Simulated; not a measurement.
## Sb₂Au: geometry relaxation

The run: geometry relaxation of Sb₂Au (P-3m1, 3 atoms in the cell). Method and program: DFT PBE, scalar-relativistic, plane waves, PAW, no spin polarisation.

The structure was built on a prototype by a generator; it need not be a known phase. It belongs to a series of runs on one base structure; here: volume × 1.100. Figures and captions count atoms from 1; the log counts them from 0 in places.

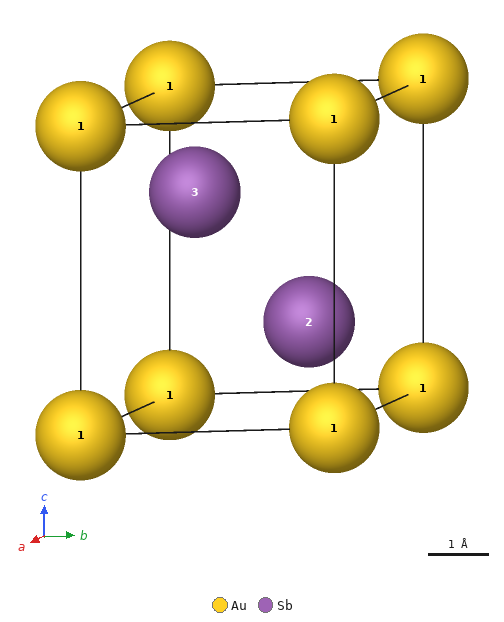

*The starting structure (spheres-only view of the cell of the calculation, seen slightly off an axis; atoms are numbered from 1 in the order of the input). An atom can appear more than once, as a periodic image.*

The input
```yaml
crystal:
  lattice:
    - [4.3107045098, 0.0, 0.0]
    - [-2.1553522549, 3.7331796137, 0.0]
    - [0.0, 0.0, 5.2465697521]
  atoms:
    - { symbol: Au, position: [0.0, 0.0, 0.0] }
    - { symbol: Sb, position: [0.3333333333, 0.6666666667, 0.2647873486] }
    - { symbol: Sb, position: [0.6666666667, 0.3333333333, 0.7352126514] }
basis:
  ecutwfc: 420
  ecutrho_ratio: 4
kpoints:
  mp_grid: { grid: [10, 10, 8] }
hamiltonian:
  xc: pbe
scf:
  occupations: { method: gaussian, width: 0.05 }
output:
  forces: true
  stress: true
  eigenvalues: true
relax:
  f_tol: 0.01
  max_steps: 40
  cell: { stress_tol: 0.1, fix: [volume] }
```

Launch command:
```bash
dft run input.yaml --threads 2 --pin off --max-ram 2662MiB --backend cpu --events-out ev --progress --plain --runs-dir out
```

Log
```
Engine: dft, aarch64-unknown-linux-gnu
Pseudopotentials: kind: paw
Pseudopotential: Au, paw, valence charge 19, recommended cutoff 420 eV (normal), Au.paw
Pseudopotential: Sb, paw, valence charge 15, recommended cutoff 420 eV (normal), Sb.paw
Functional definition: PBE
  parameter kappa = 0.804
  parameter beta = 0.06672455060314922
  exchange = pbe_x(kappa = kappa, mu = beta*pi^2/3)
  correlation = pbe_c(beta = beta)
Crystal: 3 atoms, lattice volume = 84.431 Å³
Basis set: ecut = 420 eV, 1607 PW (Γ), exchange–correlation on 60×60×72 points (8 copies of the dense FFT grid, shifted against one another)
Bands: 30, of which v1, the nominal top of the filled ones, is band 25 counted from 1 (24 counted from 0)
Symmetry: 12 space group operations
Space group: P-3m1 (ITA 164), of the structure as read, at distance tolerance 4.4e-5 Å
k-points: 94 of 800
Non-local potential: Au, projectors of the file, l = 0: 3, l = 1: 2, l = 2: 2, l = 3: 1
Non-local potential: Sb, projectors of the file, l = 0: 2, l = 1: 2, l = 2: 2, l = 3: 2
PAW form: soft (Blöchl's): semilocal exchange-correlation on the pseudo side does not see the compensation charge
PAW one-centre angular grid: Au, 590 points (default); XC on 64 Gauss nodes
PAW one-centre angular grid: Sb, 590 points (default); XC on 64 Gauss nodes
Initial density: superposition of atomic densities (neutral atoms: chi_scale 0, normalization atom), corrected by the library's trained network
Initial wavefunctions: pseudopotential atomic-orbital guess
Functional: x = pbe(κ = 0.804, μ = 0.2195149727645171), c = pbe(β = 0.06672455060314922)
SCF iter   1: F=—  HF=-26118.340161 eV  |F-HF|=—  |Δ(HF+E_count)|=         —  Δρ=1.42e-3  dr2=1.62e-3  ethr=1.77e-3  ⟨swp⟩=6.9  Hψ=12505  notcnv=0
preconditioner: auto → LDOS  [metal: Δε(μ)=0.009 eV  Ē_g=8.474 eV  σ=0.050 eV  W_gap=0.10  n_scr=22 (ndim 8)  ℏωp=18.5 eV  f_vac=0.015  D(μ)=2.12/eV (n_scr^D=20)  β→1.0]
SCF iter   2: F=—  HF=-26118.341717 eV  |F-HF|=—  |Δ(HF+E_count)|=   1.56e-3  Δρ=1.05e-3  dr2=1.15e-3  ethr=3.30e-6  ⟨swp⟩=2.9  Hψ=6282  notcnv=0  defer=52
SCF iter   3: F=—  HF=-26118.341399 eV  |F-HF|=—  |Δ(HF+E_count)|=   3.17e-4  Δρ=2.50e-4  dr2=7.02e-5  ethr=2.35e-6  ⟨swp⟩=2.0  Hψ=4626  notcnv=0  defer=52
SCF iter   4: F=—  HF=-26118.341401 eV  |F-HF|=—  |Δ(HF+E_count)|=   2.17e-6  Δρ=6.72e-5  dr2=3.61e-6  ethr=1.43e-7  ⟨swp⟩=2.0  Hψ=4626  notcnv=0  defer=52
SCF iter   5: F=—  HF=-26118.341402 eV  |F-HF|=—  |Δ(HF+E_count)|=   7.19e-7  Δρ=2.23e-5  dr2=5.58e-7  ethr=7.37e-9  ⟨swp⟩=2.0  Hψ=4910  notcnv=0  defer=52
SCF iter   6: F=-26118.341402 eV  HF=-26118.341402 eV  |F-HF|=1.70e-8  |Δ(HF+E_count)|=   1.64e-7  Δρ=6.85e-6  dr2=3.26e-8  ethr=2.04e-10  ⟨swp⟩=9.1  Hψ=14234  notcnv=0
SCF 1 converged in 6 iterations: F = -26118.341402 eV  dr2 = 3.26e-8
  greatest PAW one-centre occupation: 1.000 electrons in one spin orbital (limit 2), on the Au atom at site 0 (counted from 0), in its partial waves of l = 0
relax step   1: F+E_penalty+E_count = -26118.34140207 eV  Δ(F+E_penalty+E_count) = +0.000e0 eV  max|allowed force component| = 1.388e-1 eV/Å  Δτ_max = 0.0000 Å  P = -4.075 GPa  Ω = 84.431 Å³  fix = [volume]  reactions: volume -4.075 GPa  (6 SCF iters, dr2 threshold 1.00e-7 eV, accepted)
Initial density: handed on by an earlier stage of this run
Initial wavefunctions: those handed on with the density
iter 1 solved again at ethr=6.69e-6 eV; its pass at ethr=3.10e-3 eV (dr2=3.28e-3 eV) is discarded
SCF iter   1: F=—  HF=-26118.350967 eV  |F-HF|=—  |Δ(HF+E_count)|=         —  Δρ=2.34e-3  dr2=3.80e-3  ethr=6.69e-6  ⟨swp⟩=2.3  Hψ=14827  notcnv=0
preconditioner: auto → LDOS  [metal: Δε(μ)=0.010 eV  Ē_g=8.551 eV  σ=0.050 eV  W_gap=0.12  n_scr=22 (ndim 8)  ℏωp=18.5 eV  f_vac=0.013  D(μ)=1.95/eV (n_scr^D=8)  β→1.0]
SCF iter   2: F=—  HF=-26118.350959 eV  |F-HF|=—  |Δ(HF+E_count)|=   8.08e-6  Δρ=1.69e-3  dr2=2.53e-3  ethr=6.69e-6  ⟨swp⟩=2.0  Hψ=5389  notcnv=0
SCF iter   3: F=—  HF=-26118.350205 eV  |F-HF|=—  |Δ(HF+E_count)|=   7.54e-4  Δρ=3.26e-4  dr2=1.28e-4  ethr=5.17e-6  ⟨swp⟩=2.0  Hψ=4735  notcnv=0
SCF iter   4: F=—  HF=-26118.350187 eV  |F-HF|=—  |Δ(HF+E_count)|=   1.83e-5  Δρ=6.33e-5  dr2=5.07e-6  ethr=2.62e-7  ⟨swp⟩=3.0  Hψ=5083  notcnv=0
SCF iter   5: F=—  HF=-26118.350187 eV  |F-HF|=—  |Δ(HF+E_count)|=   5.12e-7  Δρ=2.72e-5  dr2=5.19e-7  ethr=1.03e-8  ⟨swp⟩=2.0  Hψ=4736  notcnv=0
SCF iter   6: F=-26118.350187 eV  HF=-26118.350187 eV  |F-HF|=8.72e-9  |Δ(HF+E_count)|=   4.53e-8  Δρ=6.14e-6  dr2=2.65e-8  ethr=6.12e-10  ⟨swp⟩=6.2  Hψ=11457  notcnv=0
SCF 2 converged in 6 iterations: F = -26118.350187 eV  dr2 = 2.65e-8
relax step   2: F+E_penalty+E_count = -26118.35018710 eV  Δ(F+E_penalty+E_count) = -8.785e-3 eV  max|allowed force component| = 4.053e-2 eV/Å  Δτ_max = 0.0446 Å  P = -3.152 GPa  Ω = 84.431 Å³  energy of the carried Pulay correction = -1.339e-17 eV  fix = [volume]  reactions: volume -3.152 GPa  (6 SCF iters, dr2 threshold 3.00e-7 eV, accepted)
iter 1 solved again at ethr=1.06e-6 eV; its pass at ethr=3.10e-3 eV (dr2=5.20e-4 eV) is discarded
SCF iter   1: F=—  HF=-26118.350638 eV  |F-HF|=—  |Δ(HF+E_count)|=         —  Δρ=9.86e-4  dr2=5.67e-4  ethr=1.06e-6  ⟨swp⟩=2.6  Hψ=14318  notcnv=0
preconditioner: auto → LDOS  [metal: Δε(μ)=0.023 eV  Ē_g=8.581 eV  σ=0.050 eV  W_gap=0.25  n_scr=22 (ndim 8)  ℏωp=18.5 eV  f_vac=0.014  D(μ)=1.93/eV (n_scr^D=8)  β→1.0]
SCF iter   2: F=—  HF=-26118.350652 eV  |F-HF|=—  |Δ(HF+E_count)|=   1.47e-5  Δρ=6.52e-4  dr2=3.77e-4  ethr=1.06e-6  ⟨swp⟩=2.0  Hψ=5009  notcnv=0
SCF iter   3: F=—  HF=-26118.350538 eV  |F-HF|=—  |Δ(HF+E_count)|=   1.14e-4  Δρ=1.42e-4  dr2=2.17e-5  ethr=7.69e-7  ⟨swp⟩=2.0  Hψ=4736  notcnv=0
SCF iter   4: F=—  HF=-26118.350521 eV  |F-HF|=—  |Δ(HF+E_count)|=   1.76e-5  Δρ=3.19e-5  dr2=1.33e-6  ethr=4.42e-8  ⟨swp⟩=2.9  Hψ=4984  notcnv=0
SCF iter   5: F=—  HF=-26118.350521 eV  |F-HF|=—  |Δ(HF+E_count)|=   4.02e-9  Δρ=1.57e-5  dr2=2.02e-7  ethr=2.72e-9  ⟨swp⟩=2.0  Hψ=4736  notcnv=0
SCF iter   6: F=-26118.350521 eV  HF=-26118.350521 eV  |F-HF|=3.56e-9  |Δ(HF+E_count)|=   1.27e-8  Δρ=2.74e-6  dr2=4.89e-9  ethr=2.10e-10  ⟨swp⟩=5.6  Hψ=11202  notcnv=0
SCF 3 converged in 6 iterations: F = -26118.350521 eV  dr2 = 4.89e-9
relax step   3: F+E_penalty+E_count = -26118.35052083 eV  Δ(F+E_penalty+E_count) = -3.337e-4 eV  max|allowed force component| = 2.275e-2 eV/Å  Δτ_max = 0.0191 Å  P = -2.726 GPa  Ω = 84.431 Å³  energy of the carried Pulay correction = -1.674e-17 eV  fix = [volume]  reactions: volume -2.726 GPa  (6 SCF iters, dr2 threshold 1.03e-7 eV, accepted)
iter 1 solved again at ethr=1.27e-7 eV; its pass at ethr=3.10e-3 eV (dr2=6.21e-5 eV) is discarded
SCF iter   1: F=—  HF=-26118.350705 eV  |F-HF|=—  |Δ(HF+E_count)|=         —  Δρ=3.31e-4  dr2=6.30e-5  ethr=1.27e-7  ⟨swp⟩=3.2  Hψ=15433  notcnv=0
preconditioner: auto → LDOS  [metal: Δε(μ)=0.013 eV  Ē_g=8.571 eV  σ=0.050 eV  W_gap=0.14  n_scr=22 (ndim 8)  ℏωp=18.5 eV  f_vac=0.014  D(μ)=1.94/eV (n_scr^D=8)  β→1.0]
SCF iter   2: F=—  HF=-26118.350704 eV  |F-HF|=—  |Δ(HF+E_count)|=   1.26e-6  Δρ=2.12e-4  dr2=4.00e-5  ethr=1.27e-7  ⟨swp⟩=2.0  Hψ=4757  notcnv=0
SCF iter   3: F=—  HF=-26118.350693 eV  |F-HF|=—  |Δ(HF+E_count)|=   1.12e-5  Δρ=4.74e-5  dr2=2.43e-6  ethr=8.16e-8  ⟨swp⟩=2.0  Hψ=4736  notcnv=0
SCF iter   4: F=—  HF=-26118.350685 eV  |F-HF|=—  |Δ(HF+E_count)|=   7.22e-6  Δρ=1.02e-5  dr2=1.38e-7  ethr=4.97e-9  ⟨swp⟩=3.0  Hψ=5089  notcnv=0
SCF iter   5: F=-26118.350685 eV  HF=-26118.350685 eV  |F-HF|=1.31e-8  |Δ(HF+E_count)|=   2.15e-9  Δρ=5.16e-6  dr2=2.18e-8  ethr=6.60e-11  ⟨swp⟩=6.3  Hψ=12916  notcnv=0
SCF 4 converged in 5 iterations: F = -26118.350685 eV  dr2 = 2.18e-8
relax step   4: F+E_penalty+E_count = -26118.35068535 eV  Δ(F+E_penalty+E_count) = -1.645e-4 eV  max|allowed force component| = 1.542e-3 eV/Å  Δτ_max = 0.0064 Å  P = -2.868 GPa  Ω = 84.431 Å³  energy of the carried Pulay correction = +6.695e-18 eV  fix = [volume]  reactions: volume -2.868 GPa  (5 SCF iters, dr2 threshold 3.23e-8 eV, accepted)
Initial wavefunctions: pseudopotential atomic-orbital guess (no wavefunctions were taken with the density)
iter 1 solved again at ethr=2.06e-7 eV; its pass at ethr=3.10e-3 eV (dr2=1.01e-4 eV) is discarded
SCF iter   1: F=—  HF=-26118.350694 eV  |F-HF|=—  |Δ(HF+E_count)|=         —  Δρ=5.54e-6  dr2=1.63e-8  ethr=2.06e-7  ⟨swp⟩=3.1  Hψ=19322  notcnv=0
eigensolver tolerance schedule: the retry pair's looser diagonalisation over-reported the residual by 6167.93 of it (diagonalisation noise at 0.69 of the residual, at the tolerance the schedule requests for it); recorded, not acted on — ethr = c·dr2/N_el stays at c = 1.0e-1
preconditioner: auto → LDOS  [metal: Δε(μ)=0.012 eV  Ē_g=8.571 eV  σ=0.050 eV  W_gap=0.14  n_scr=22 (ndim 8)  ℏωp=18.5 eV  f_vac=0.014  D(μ)=1.94/eV (n_scr^D=8)  β→1.0]
SCF iter   2: F=—  HF=-26118.350685 eV  |F-HF|=—  |Δ(HF+E_count)|=   9.19e-6  Δρ=3.79e-6  dr2=1.05e-8  ethr=3.33e-11  ⟨swp⟩=3.0  Hψ=5981  notcnv=0
SCF iter   3: F=—  HF=-26118.350685 eV  |F-HF|=—  |Δ(HF+E_count)|=   3.67e-9  Δρ=9.15e-7  dr2=8.16e-10  ethr=2.14e-11  ⟨swp⟩=2.0  Hψ=5015  notcnv=0
SCF iter   4: F=—  HF=-26118.350685 eV  |F-HF|=—  |Δ(HF+E_count)|=  2.69e-10  Δρ=3.36e-7  dr2=1.31e-10  ethr=1.67e-12  ⟨swp⟩=2.0  Hψ=3796  notcnv=0
SCF iter   5: F=-26118.350685 eV  HF=-26118.350685 eV  |F-HF|=3.64e-12  |Δ(HF+E_count)|=  2.55e-11  Δρ=9.36e-8  dr2=1.45e-11  ethr=1.00e-12  ⟨swp⟩=4.9  Hψ=10045  notcnv=0
SCF 5 converged in 5 iterations: F = -26118.350685 eV  dr2 = 1.45e-11
relax step   5: F+E_penalty+E_count = -26118.35068467 eV  Δ(F+E_penalty+E_count) = +6.870e-7 eV  max|allowed force component| = 1.545e-3 eV/Å  Δτ_max = 0.0000 Å  P = -2.867 GPa  Ω = 84.431 Å³  fix = [volume]  reactions: volume -2.867 GPa  stress off target by 1.21e-2 GPa on what of the cell is left free  SCF on the basis re-selected at this cell (its energy is not comparable with the rows above)  (5 SCF iters)
```

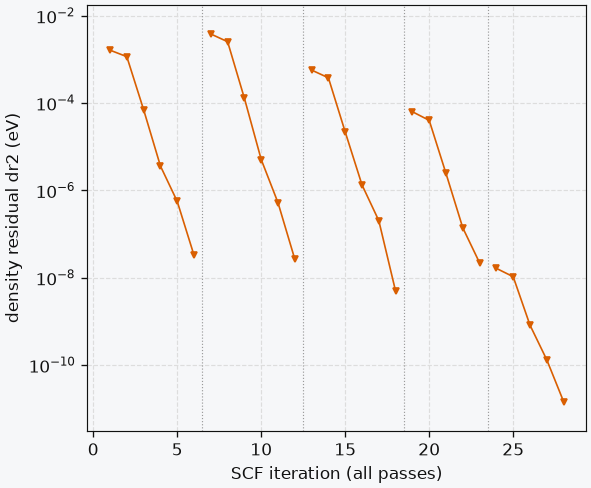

*Convergence of the self-consistent field: density residual dr2 against the SCF iteration. The dotted lines part the SCF passes of the relaxation: geometry steps, rejected trials and re-solves on a re-selected basis.*

The 5 passes take 5 to 6 iterations each, 28 in all.

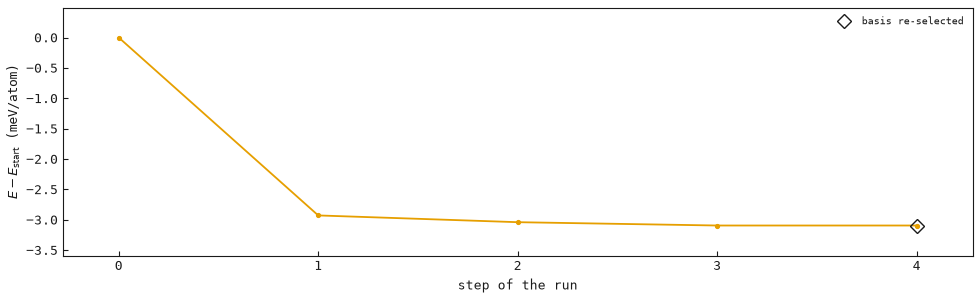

*Progress of the relaxation, step by step (the first geometry is step 0 here and step 1 in the log).*

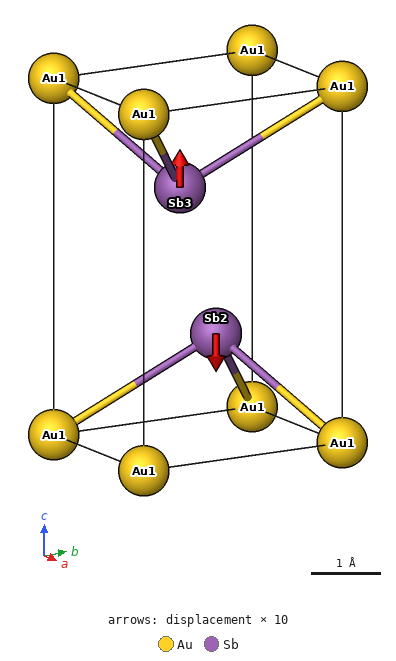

*The starting structure with the displacements as red arrows, magnified 10 times (ball-and-stick view of the cell of the calculation, seen slightly off an axis).*

The energy falls by 3.1 meV per atom in 3 geometry steps. The largest force component goes from 0.14 to 0.0015 eV/Å. The pressure goes from −4.08 to −2.87 GPa. The largest moves relative to the cell, 0.057 Å, are those of Sb2 and Sb3. Au stays in place. The drawn cell changes at constant volume: a = b 4.311 → 4.307 Å (−0.1 %), c 5.247 → 5.257 Å (+0.2 %). Among the contacts that change: Au1–Sb2 2.850 → 2.822 Å. The space group stays P-3m1 (No. 164). A last SCF at the same geometry on a re-selected plane-wave basis shifts the energy by next to nothing (0.0 meV per atom). (Atoms are counted from 1 in the order of the input.)

```
basis re-selected at this cell: Δ(F+E_penalty+E_count) = +6.870e-7 eV, ΔP = +0.001 GPa vs the last step (what re-selecting the basis moved, of the pressure what is left beyond the Pulay correction that the steps carried, after the strain that the cell walked since its last selection, with what the two solves' SCF thresholds leave and, on support functions, any second-order correction that the steps lacked; it is no measure of the basis error at this ecutwfc). This SCF's stress stands 1.21e-2 GPa from its target on what of the cell is left free (relax.cell.stress_tol is 1.00e-1 GPa) and its largest allowed force component is 1.54e-3 eV/Å (relax.f_tol is 1.00e-2 eV/Å): within both
SCF converged after 5 iterations
Free energy (F): -26118.350685 eV
Harris-Foulkes:  -26118.350685 eV  (|F-HF|=3.64e-12)
Internal energy: -26118.348266 eV  (E = F + TS)
E sigma→0 (E₀):  -26118.349475 eV
Entropy (-TS):   -0.002419 eV (-0.806 meV/atom)
Fermi energy:    10.784921 eV
--- Per-component energies (eV) ---
  E_band       = -713.692579
  E_kinetic    = 1014.278055
  E_local      = -5997.079935  (includes V_loc(G=0)·N_el)
  E_nonlocal   = 795.336482
  E_hartree    = 2643.966787
  E_xc         = -503.932555
  E_vxc        = -466.405611  (∫ρ·V_xc dr)
  E_paw        = -18855.517947  (= ΣΔE_a)
  E_vpaw       = -1347.756760  (= ΣTr[D̂ρ^β])
  E_aug_tail   = 0.001403  (compensation charges beyond the density's cutoff)
  E_ewald      = -5215.400556
  E_smearing   = -0.002419  (= −TS)
  E_closure    = 0.000000  (closes the sum)
  Σ components = -26118.350685   (vs F -26118.350685, Δ=0.00e0)
--- Forces (eV/Å), atoms counted from 1 ---
  atom   1  Au     0.00000000     0.00000000     0.00000000
  atom   2  Sb    -0.00000000    -0.00000000     0.00154475
  atom   3  Sb     0.00000000     0.00000000    -0.00154475
  max |Σ_I F_I| component: 3.47e-18 eV/Å
--- Stress (GPa, compression-positive) ---
       -2.872826      -0.000000      -0.000000
       -0.000000      -2.872826      -0.000000
       -0.000000      -0.000000      -2.854625
  P = ⅓ Tr σ = -2.8668 GPa (-28.668 kbar)
--- Band table (eV; the first three rows and the last of 94) ---
  k-point 0: bands = ["-95.4341", "-46.8777", "-46.8777", "-46.7742", "-18.3194", "-18.3194", "-18.3115", "-18.3012", "-18.2879", "-18.2879", "-18.2837", "-18.2837", "-18.2808", "-18.2808", "-0.6917", "3.0504", "5.1638", "5.1638", "5.2307", "6.1876", "6.1876", "7.8560", "11.5356", "11.5356", "12.0821", "12.0821", "13.8398", "14.0342", "14.3311", "16.9983"]
  k-point 1: bands = ["-95.4341", "-46.8777", "-46.8777", "-46.7742", "-18.3187", "-18.3187", "-18.3111", "-18.3016", "-18.2904", "-18.2904", "-18.2840", "-18.2840", "-18.2787", "-18.2787", "-0.6216", "2.7294", "5.1691", "5.1691", "5.4674", "6.1846", "6.1846", "8.0256", "11.3987", "11.3987", "12.2822", "12.2822", "13.2990", "14.0831", "14.7469", "16.7849"]
  k-point 2: bands = ["-95.4341", "-46.8777", "-46.8777", "-46.7742", "-18.3165", "-18.3165", "-18.3100", "-18.3026", "-18.2956", "-18.2956", "-18.2835", "-18.2835", "-18.2762", "-18.2762", "-0.4195", "2.0884", "5.1819", "5.1819", "5.8386", "6.1777", "6.1777", "8.5451", "11.1999", "11.1999", "12.3687", "12.6555", "12.6555", "14.4611", "15.1606", "16.3285"]
  k-point 93: bands = ["-95.4341", "-46.8782", "-46.8781", "-46.7742", "-18.3134", "-18.3126", "-18.3062", "-18.3036", "-18.2953", "-18.2944", "-18.2815", "-18.2810", "-18.2804", "-18.2776", "1.5965", "1.6506", "5.3736", "5.4789", "5.9703", "6.2359", "6.3989", "6.4648", "7.8075", "8.0107", "8.5620", "14.1767", "14.2361", "16.2956", "17.6850", "18.4139"]
--- Relaxed structure (4 steps of the walk, 4 accepted, 1 SCFs on fresh bases) ---
  F+E_penalty+E_count = -26118.35068467 eV   max|allowed force component| = 1.545e-3 eV/Å   (the final SCF, on the basis selected at the relaxed cell)
  cell:  # Å, volume = 84.4311 Å³
    - [4.306512291216206, -3.0318402325160107e-33, 5.379553328123002e-19]
    - [-2.153256145608103, 3.7295490459031635, -1.344888332030647e-19]
    - [6.547468449056236e-19, 1.890091335786745e-19, 5.2567893782192865]
  atoms:
    - { symbol: Au, position: [-3.536996182037701e-35, 5.22024357439882e-54, -8.8170547383267e-19] }
    - { symbol: Sb, position: [0.3333333333333332, 0.6666666666666664, 0.25386304538057863] }
    - { symbol: Sb, position: [0.6666666666666666, 0.3333333333333332, 0.7461369546194214] }
```

Trajectory as extended XYZ (Å, eV, eV/Å), 5 frames, from step=1 to step=5
```
3
Lattice="4.3107 0.0000 0.0000 -2.1554 3.7332 0.0000 0.0000 0.0000 5.2466" Properties=species:S:1:pos:R:3:forces:R:3 step=1 energy=-26118.34140 pressure_GPa=-4.08
Au    0.0000    0.0000    0.0000    0.0000   0.0000   0.0000
Sb    0.0000    2.4888    1.3892    0.0000   0.0000  -0.1388
Sb    2.1554    1.2444    3.8573    0.0000   0.0000   0.1388
3
Lattice="4.3061 0.0000 0.0000 -2.1530 3.7292 0.0000 0.0000 0.0000 5.2578" Properties=species:S:1:pos:R:3:forces:R:3 step=2 energy=-26118.35019 pressure_GPa=-3.15
Au    0.0000    0.0000    0.0000    0.0000   0.0000   0.0000
Sb    0.0000    2.4861    1.3475    0.0000   0.0000  -0.0405
Sb    2.1530    1.2431    3.9104    0.0000   0.0000   0.0405
3
Lattice="4.3075 0.0000 0.0000 -2.1538 3.7304 0.0000 0.0000 0.0000 5.2543" Properties=species:S:1:pos:R:3:forces:R:3 step=3 energy=-26118.35052 pressure_GPa=-2.73
Au    0.0000    0.0000    0.0000    0.0000   0.0000   0.0000
Sb    0.0000    2.4870    1.3274    0.0000   0.0000   0.0227
Sb    2.1538    1.2435    3.9268    0.0000   0.0000  -0.0227
3
Lattice="4.3065 0.0000 0.0000 -2.1533 3.7295 0.0000 0.0000 0.0000 5.2568" Properties=species:S:1:pos:R:3:forces:R:3 step=4 energy=-26118.35069 pressure_GPa=-2.87
Au    0.0000    0.0000    0.0000    0.0000   0.0000   0.0000
Sb    0.0000    2.4864    1.3345    0.0000   0.0000   0.0015
Sb    2.1533    1.2432    3.9223    0.0000   0.0000  -0.0015
3
Lattice="4.3065 0.0000 0.0000 -2.1533 3.7295 0.0000 0.0000 0.0000 5.2568" Properties=species:S:1:pos:R:3:forces:R:3 step=5 energy=-26118.35069 pressure_GPa=-2.87
Au    0.0000    0.0000    0.0000    0.0000   0.0000   0.0000
Sb    0.0000    2.4864    1.3345    0.0000   0.0000   0.0015
Sb    2.1533    1.2432    3.9223    0.0000   0.0000  -0.0015
```

Summary

| quantity | value |
| --- | --- |
| outcome | converged |
| space group (tolerance 0.01 Å) | P-3m1 (164) |
| electrons treated | 49 |
| free energy | −26118.3507 eV |
| Fermi energy | 10.785 eV |
| gap on the k-point mesh | none (metallic) |
| pressure | −2.87 GPa |
| final volume | 84.43 Å³ |
| largest force (length of the vector) at the end | 0.002 eV/Å |
| final cell | a = 4.307 Å, b = 4.307 Å, c = 5.257 Å, α = 90.00°, β = 90.00°, γ = 120.00° |
| hardware | 2 threads of Arm Neoverse V2, 24 GiB of memory available, shared host |
| wall time | 27 s (CPU time 54 s) |
| peak memory | 0.49 GiB |

Spin–orbit coupling is left out, which matters for Au.
